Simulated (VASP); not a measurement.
**Si₃N₄: geometry relaxation (part 1 of 2)**

- system: Si₃N₄ (P-43m, 7 atoms in the cell)
- method: Kohn-Sham DFT of a periodic cell, PBE, VASP PAW PBE potentials, recommended, no spin polarisation (VASP 6.6.1)

The structure was built on a prototype by a generator; it need not be a known phase. It belongs to a series of runs on one base structure; here: 3-, 4-connected net, the two elements on its two kinds of vertex (P-43m, No. 215).

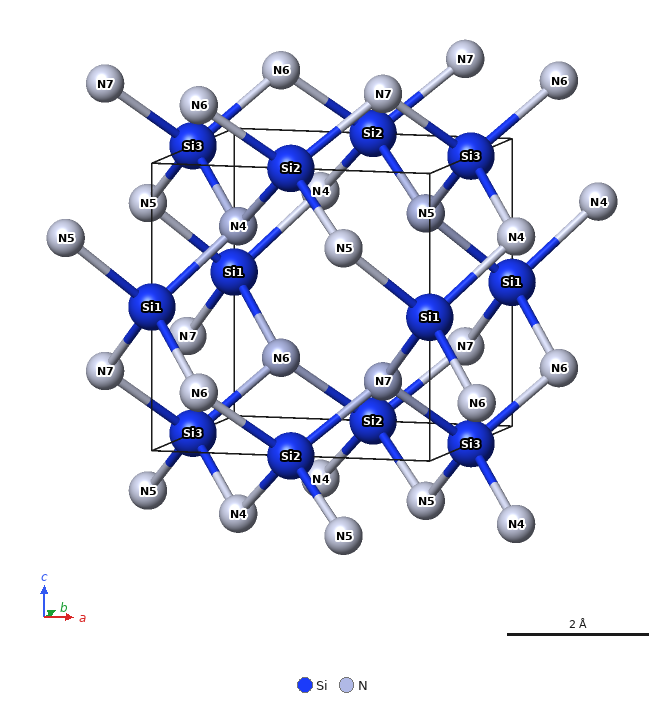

Figure 1. The structure as given in the input (ball-and-stick view of the cell of the calculation, seen slightly off an axis; neighbours outside the cell are drawn fainter; atoms are numbered from 1 in the order of the input).

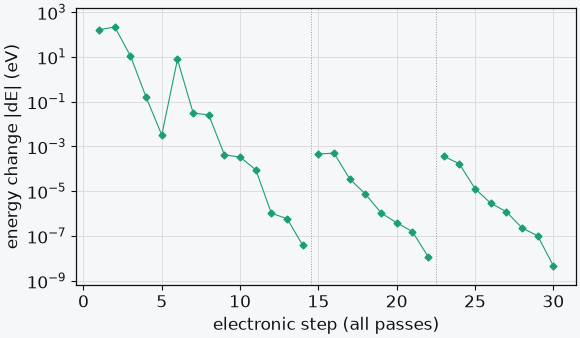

Figure 2. Convergence of the self-consistent field: energy change |dE| against the electronic step. Each stretch between dotted lines is the SCF of one geometry step of a relaxation. The 3 ionic steps take 8 to 14 electronic steps each. The density is held fixed in the first few steps, and dE rises again when its update begins.

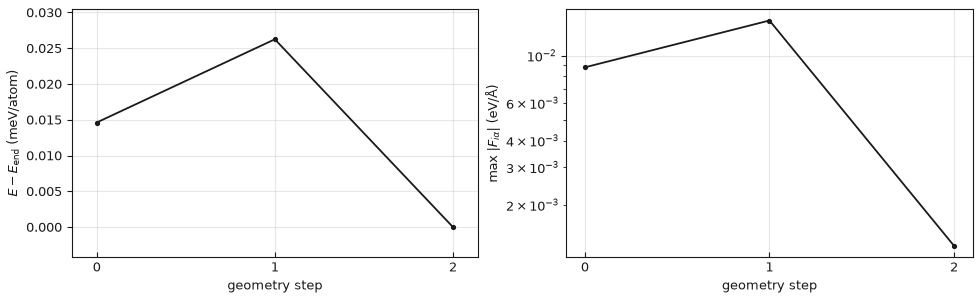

Figure 3. Progress of the relaxation, step by step (steps are counted from 0). The atoms keep their places relative to the cell (all moves are under 0.005 Å). Cell: a = b = c 4.131 → 4.129 Å (0.0 %). Volume −0.1 %. The space group stays P-43m (No. 215). The energy falls by next to nothing (0.0 meV per atom) in 2 geometry steps. The largest force component goes from 0.0088 to 0.0013 eV/Å.

These pictures come from the run below.

## INCAR
```
SYSTEM = Si3N4
PREC = Accurate
ENCUT = 600
EDIFF = 1E-7
ISMEAR = 0
SIGMA = 0.02
LREAL = .False.
LASPH = .True.
NELM = 100
ALGO = Normal
ISIF = 3
LWAVE = .False.
LCHARG = .False.
GGA = PE
IBRION = 2
NSW = 100
EDIFFG = -0.01
```

## KPOINTS
```
Automatic mesh
0
Gamma
  6 6 6
  0 0 0
```

## POSCAR
```
Si3N4
1.0
    4.1307765543      0.0000000000      0.0000000000
    0.0000000000      4.1307765543      0.0000000000
    0.0000000000      0.0000000000      4.1307765543
Si N
3 4
Direct
    0.0000000000      0.0000000000      0.5000000000
    0.5000000000      0.0000000000      0.0000000000
    0.0000000000      0.5000000000      0.0000000000
    0.2395205918      0.2395205918      0.7604794082
    0.7604794082      0.7604794082      0.7604794082
    0.2395205918      0.7604794082      0.2395205918
    0.7604794082      0.2395205918      0.2395205918
```

Launch command:
```bash
cat potpaw_PBE.64/Si/POTCAR potpaw_PBE.64/N/POTCAR > POTCAR
mpirun -np 1 vasp_std > vasp.out
```

## OSZICAR
```
N       E                     dE             d eps       ncg     rms          rms(c)
DAV:   1     0.163039213013E+03    0.16304E+03   -0.17855E+04   800   0.167E+03
DAV:   2    -0.521599731751E+02   -0.21520E+03   -0.20703E+03  1164   0.326E+02
DAV:   3    -0.631386141714E+02   -0.10979E+02   -0.10911E+02   968   0.794E+01
DAV:   4    -0.632960326657E+02   -0.15742E+00   -0.15713E+00   964   0.997E+00
DAV:   5    -0.632992425406E+02   -0.32099E-02   -0.32090E-02   928   0.137E+00    0.197E+01
DAV:   6    -0.556140695237E+02    0.76852E+01   -0.31692E+01   900   0.351E+01    0.874E+00
DAV:   7    -0.555825528573E+02    0.31517E-01   -0.12215E+00  1000   0.842E+00    0.423E+00
DAV:   8    -0.555575382757E+02    0.25015E-01   -0.77249E-02   912   0.235E+00    0.114E+00
DAV:   9    -0.555579595667E+02   -0.42129E-03   -0.12856E-02   932   0.920E-01    0.243E-01
DAV:  10    -0.555582917355E+02   -0.33217E-03   -0.17419E-03   920   0.285E-01    0.110E-01
DAV:  11    -0.555583823970E+02   -0.90661E-04   -0.51292E-04   908   0.168E-01    0.326E-02
DAV:  12    -0.555583813755E+02    0.10215E-05   -0.44847E-05   948   0.506E-02    0.686E-03
DAV:  13    -0.555583819694E+02   -0.59395E-06   -0.24298E-06   900   0.130E-02    0.296E-03
DAV:  14    -0.555583820075E+02   -0.38089E-07   -0.84372E-07   916   0.622E-03
   1 F= -.55558382E+02 E0= -.55558382E+02  d E =-.555584E+02
       N       E                     dE             d eps       ncg     rms          rms(c)
DAV:   1    -0.555588416836E+02   -0.45971E-03   -0.25032E-02   864   0.129E+00    0.185E-01
DAV:   2    -0.555583437852E+02    0.49790E-03   -0.15422E-03   876   0.275E-01    0.679E-02
DAV:   3    -0.555583085566E+02    0.35229E-04   -0.23877E-04   904   0.106E-01    0.215E-02
DAV:   4    -0.555583010970E+02    0.74596E-05   -0.29429E-05   892   0.342E-02    0.109E-02
DAV:   5    -0.555583000170E+02    0.10800E-05   -0.41543E-06   856   0.134E-02    0.466E-03
DAV:   6    -0.555583004051E+02   -0.38811E-06   -0.13616E-07   544   0.319E-03    0.938E-04
DAV:   7    -0.555583005634E+02   -0.15832E-06   -0.36819E-08   460   0.141E-03    0.192E-04
DAV:   8    -0.555583005514E+02    0.12039E-07   -0.41979E-09   444   0.554E-04
   2 F= -.55558301E+02 E0= -.55558301E+02  d E =0.814561E-04
       N       E                     dE             d eps       ncg     rms          rms(c)
DAV:   1    -0.555586673644E+02   -0.36680E-03   -0.81090E-03   860   0.736E-01    0.105E-01
DAV:   2    -0.555585018144E+02    0.16555E-03   -0.49977E-04   876   0.156E-01    0.386E-02
DAV:   3    -0.555584887603E+02    0.13054E-04   -0.77371E-05   900   0.604E-02    0.123E-02
DAV:   4    -0.555584858491E+02    0.29112E-05   -0.95734E-06   892   0.195E-02    0.622E-03
DAV:   5    -0.555584846321E+02    0.12170E-05   -0.13587E-06   856   0.766E-03    0.264E-03
DAV:   6    -0.555584844031E+02    0.22902E-06   -0.43201E-08   464   0.180E-03    0.536E-04
DAV:   7    -0.555584843011E+02    0.10200E-06   -0.12643E-08   460   0.823E-04    0.120E-04
DAV:   8    -0.555584843058E+02   -0.46634E-08   -0.14490E-09   448   0.324E-04
   3 F= -.55558484E+02 E0= -.55558484E+02  d E =-.102298E-03
```

## Parts of OUTCAR
```
SYSTEM = Si3N4
   PREC = Accurate
   ENCUT = 600
   EDIFF = 1E-7
   ISMEAR = 0
   LREAL = .False.
   LASPH = .True.
   NELM = 100
   ISIF = 3
   GGA = PE
   IBRION = 2
   NSW = 100
   EDIFFG = -0.01

 ion  position               nearest neighbor table
   1  0.000  0.000  0.500-   4 1.77   5 1.77   6 1.77   7 1.77   2 2.92   3 2.92   2 2.92   3 2.92
                             3 2.92   3 2.92   2 2.92   2 2.92
   2  0.500  0.000  0.000-   4 1.77   5 1.77   6 1.77   7 1.77   1 2.92   3 2.92   1 2.92   3 2.92
                             1 2.92   3 2.92   1 2.92   3 2.92
   3  0.000  0.500  0.000-   4 1.77   5 1.77   6 1.77   7 1.77   1 2.92   2 2.92   1 2.92   1 2.92
                             2 2.92   1 2.92   2 2.92   2 2.92
   4  0.240  0.240  0.760-   1 1.77   2 1.77   3 1.77
   5  0.760  0.760  0.760-   1 1.77   2 1.77   3 1.77
   6  0.240  0.760  0.240-   1 1.77   2 1.77   3 1.77
   7  0.760  0.240  0.240-   1 1.77   2 1.77   3 1.77

  LATTYP: Found a simple cubic cell.
 ALAT       =     4.1307765543

  Lattice vectors:

 A1 = (   4.1307765543,   0.0000000000,   0.0000000000)
 A2 = (   0.0000000000,   4.1307765543,   0.0000000000)
 A3 = (   0.0000000000,   0.0000000000,   4.1307765543)

Analysis of symmetry for initial positions (statically):
=====================================================================
 Subroutine PRICEL returns:
 Original cell was already a primitive cell.

 Routine SETGRP: Setting up the symmetry group for a
 simple cubic supercell.

 Subroutine GETGRP returns: Found 24 space group operations
 (whereof 24 operations were pure point group operations)
 out of a pool of 48 trial point group operations.

The static configuration has the point symmetry T_d .

Analysis of symmetry for dynamics (positions and initial velocities):
=====================================================================
 Subroutine PRICEL returns:
 Original cell was already a primitive cell.

 Routine SETGRP: Setting up the symmetry group for a
 simple cubic supercell.

 Subroutine GETGRP returns: Found 24 space group operations
 (whereof 24 operations were pure point group operations)
 out of a pool of 48 trial point group operations.

The dynamic configuration has the point symmetry T_d .

 Subroutine INISYM returns: Found 24 space group operations
 (whereof 24 operations are pure point group operations),
 and found     1 'primitive' translations

----------------------------------------------------------------------------------------

                                     Primitive cell

  volume of cell :      70.4847

  direct lattice vectors                    reciprocal lattice vectors
     4.130776554  0.000000000  0.000000000     0.242085232  0.000000000  0.000000000
     0.000000000  4.130776554  0.000000000     0.000000000  0.242085232  0.000000000
     0.000000000  0.000000000  4.130776554     0.000000000  0.000000000  0.242085232

  length of vectors
     4.130776554  4.130776554  4.130776554     0.242085232  0.242085232  0.242085232

  position of ions in fractional coordinates (direct lattice)
     0.000000000  0.000000000  0.500000000
     0.500000000  0.000000000  0.000000000
     0.000000000  0.500000000  0.000000000
     0.239520592  0.239520592  0.760479408
     0.760479408  0.760479408  0.760479408
     0.239520592  0.760479408  0.239520592
     0.760479408  0.239520592  0.239520592

  ion indices of the primitive-cell ions
   primitive index   ion index
                 1           1
                 2           2
                 3           3
                 4           4
                 5           5
                 6           6
                 7           7

----------------------------------------------------------------------------------------

 KPOINTS: Automatic mesh

Automatic generation of k-mesh.
 Grid dimensions read from file:
 generate k-points for:    6    6    6

 Generating k-lattice:

  Cartesian coordinates                     Fractional coordinates (reciprocal lattice)
     0.040347539  0.000000000  0.000000000     0.166666667  0.000000000  0.000000000
     0.000000000  0.040347539  0.000000000     0.000000000  0.166666667  0.000000000
     0.000000000  0.000000000  0.040347539     0.000000000  0.000000000  0.166666667

  Length of vectors
     0.040347539  0.040347539  0.040347539

  Shift w.r.t. Gamma in fractional coordinates (k-lattice)
     0.000000000  0.000000000  0.000000000

 Subroutine IBZKPT returns following result:
 ===========================================

 Found     20 irreducible k-points:

 Following reciprocal coordinates:
            Coordinates               Weight
  0.000000  0.000000  0.000000      1.000000
  0.166667  0.000000  0.000000      6.000000
  0.333333  0.000000  0.000000      6.000000
  0.500000  0.000000  0.000000      3.000000
  0.166667  0.166667  0.000000     12.000000
  0.333333  0.166667  0.000000     24.000000
  0.500000  0.166667  0.000000     12.000000
  0.333333  0.333333  0.000000     12.000000
  0.500000  0.333333  0.000000     12.000000
  0.500000  0.500000  0.000000      3.000000
  0.166667  0.166667  0.166667      8.000000
  0.333333  0.166667  0.166667     24.000000
  0.500000  0.166667  0.166667     12.000000
  0.333333  0.333333  0.166667     24.000000
  0.500000  0.333333  0.166667     24.000000
  0.500000  0.500000  0.166667      6.000000
  0.333333  0.333333  0.333333      8.000000
  0.500000  0.333333  0.333333     12.000000
  0.500000  0.500000  0.333333      6.000000
  0.500000  0.500000  0.500000      1.000000
   k-points           NKPTS =     20   k-points in BZ     NKDIM =     20   number of bands    NBANDS=     20
   number of dos      NEDOS =    301   number of ions     NIONS =      7
   total plane-waves  NPLWV =  46656
   dimension x,y,z NGX =    36 NGY =   36 NGZ =   36
   dimension x,y,z NGXF=    72 NGYF=   72 NGZF=   72
   ions per type =               3   4
   NGX,Y,Z   is equivalent  to a cutoff of  14.49, 14.49, 14.49 a.u.
   NGXF,Y,Z  is equivalent  to a cutoff of  28.98, 28.98, 28.98 a.u.
 SYSTEM =  Si3N4
   PREC   = accura    normal or accurate (medium, high low for compatibility)
   ISTART =      0    job   : 0-new  1-cont  2-samecut
   ICHARG =      2    charge: 1-file 2-atom 10-const
   ISPIN  =      1    spin polarized calculation?
   LNONCOLLINEAR =      F non collinear calculations
   LSORBIT =      F    spin-orbit coupling
   LASPH  =      T    aspherical Exc in radial PAW
   ENCUT  =  600.0 eV  44.10 Ry    6.64 a.u.   8.25  8.25  8.25*2*pi/ulx,y,z
   NELM   =    100;   NELMIN=  2; NELMDL= -5     # of ELM steps
   EDIFF  = 0.1E-06   stopping-criterion for ELM
   LREAL  =      F    real-space projection
   EDIFFG = -.1E-01   stopping-criterion for IOM
   NSW    =    100    number of steps for IOM
   IBRION =      2    ionic relax: 0-MD 1-quasi-New 2-CG
   NFREE  =      1    steps in history (QN), initial steepest desc. (CG)
   ISIF   =      3    stress and relaxation
   ISYM   =      2    0-nonsym 1-usesym 2-fastsym
   POTIM  = 0.5000    time-step for ionic-motion
   TEBEG  =    0.0;   TEEND  =   0.0 temperature during run
   PSTRESS=    0.0 pullay stress
   NELECT =      32.0000    total number of electrons
   NUPDOWN=      -1.0000    fix difference up-down
   EMIN   =  10.00;   EMAX   =-10.00  energy-range for DOS
   EFERMI =   0.00;   METHOD = LEGACY
   ISMEAR =     0;   SIGMA  =   0.02  broadening in eV -4-tet -1-fermi 0-gaus
   EFERMI_NEDOS =   21; number of points for ismear=-14 and -15
   IALGO  =     38    algorithm
   IMIX   =      4    mixing-type and parameters
     AMIX     =   0.40;   BMIX     =  1.00
     AMIX_MAG =   1.60;   BMIX_MAG =  1.00
  volume/ion in A,a.u.               =      10.07        67.95
  Fermi-wavevector in a.u.,A,eV,Ry     =   1.258229  2.377709 21.539940  1.583141
  Thomas-Fermi vector in A             =   2.391849
   LORBIT       =      0    0 simple, 1 ext, 2 COOP (PROOUT), +10 PAW based schemes
   GGA     = PE    functional components
   LHFCALC =     F    Hartree Fock is set to
   AEXX    =    0.0000 exact exchange contribution
   IVDW    =     0    specifies the selected vdW correction
   LEPSILON=     F    determine dielectric tensor
   LRPA    =     F    only Hartree local field effects (RPA)
 conjugate gradient relaxation of ions
 non-spin polarized calculation
 Gauss-broadening in eV      SIGMA  =   0.02
  energy-cutoff  :      600.00
  volume of cell :       70.48
 maximum number of plane-waves:      2373
 NGX is ok and might be reduce to    36
   NGX = 17   NGY = 17   NGZ = 17

--------------------------------------- Ionic step        1  -------------------------------------------

 number of electron      31.9999999 magnetization

 Free energy of the ion-electron system (eV)
  ---------------------------------------------------
  ext. energy  EPLUGINS =         0.00000000
  ---------------------------------------------------
  free energy    TOTEN  =       -55.55838201 eV

  energy without entropy =      -55.55838201  energy(sigma->0) =      -55.55838201

------------------------ aborting loop because EDIFF is reached ----------------------------------------
```

Cost: the PBE cell relaxation behind this (7 atoms in its input) took 54 s (wall time) on one MPI rank of Intel Xeon Platinum 8488C (Sapphire Rapids). The host was shared with other jobs.
